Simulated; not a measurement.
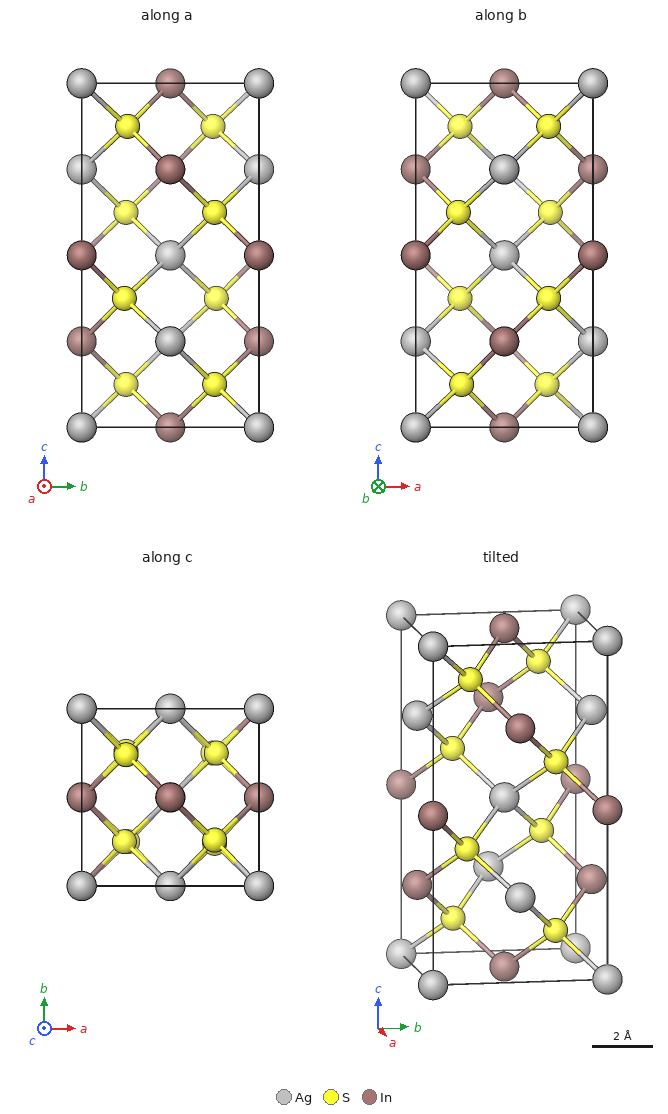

Drawn in the ball-and-stick manner and seen along the a axis, along the b axis, along the c axis and slightly off an axis. The box is the conventional unit cell; atoms on or close to its faces, edges and corners are drawn wherever they repeat.

Lattice parameters: a = 5.926 Å, b = 5.926 Å, c = 11.503 Å, α = 90.00°, β = 90.00°, γ = 90.00°. Put a along x and b in the xy plane.

Question: Transcribe the picture into a POSCAR file, with free fractional coordinates to two decimals.

Answer:
```
Ag S In
1.0
     5.926    0.000    0.000
     0.000    5.926    0.000
     0.000    0.000   11.503
Ag S In
4 8 4
Direct
  0.00 0.00 0.00
  0.00 0.50 0.25
  0.50 0.50 0.50
  0.50 0.00 0.75
  0.26 0.25 0.1250
  0.25 0.76 0.3750
  0.74 0.75 0.1250
  0.75 0.24 0.3750
  0.76 0.75 0.6250
  0.75 0.26 0.8750
  0.24 0.25 0.6250
  0.25 0.74 0.8750
  0.50 0.50 0.00
  0.50 0.00 0.25
  0.00 0.00 0.50
  0.00 0.50 0.75
```

It goes back to a structure type filled with these elements by a generator (whether the compound takes this form wasn't checked). Atoms and cell were optimised with the program, DFT, PBE, plane waves, PAW.

Time and hardware: the PBE relaxation behind this (8 atoms in its input) needed 2.8 min of wall time on one thread of AMD EPYC 7R13 (Zen 3). Command: `dft run input.yaml --threads 1 --pin off --max-ram 29491MiB --backend cpu --events-out ev --progress --plain --runs-dir out`. The host was shared, and the program was a development build.
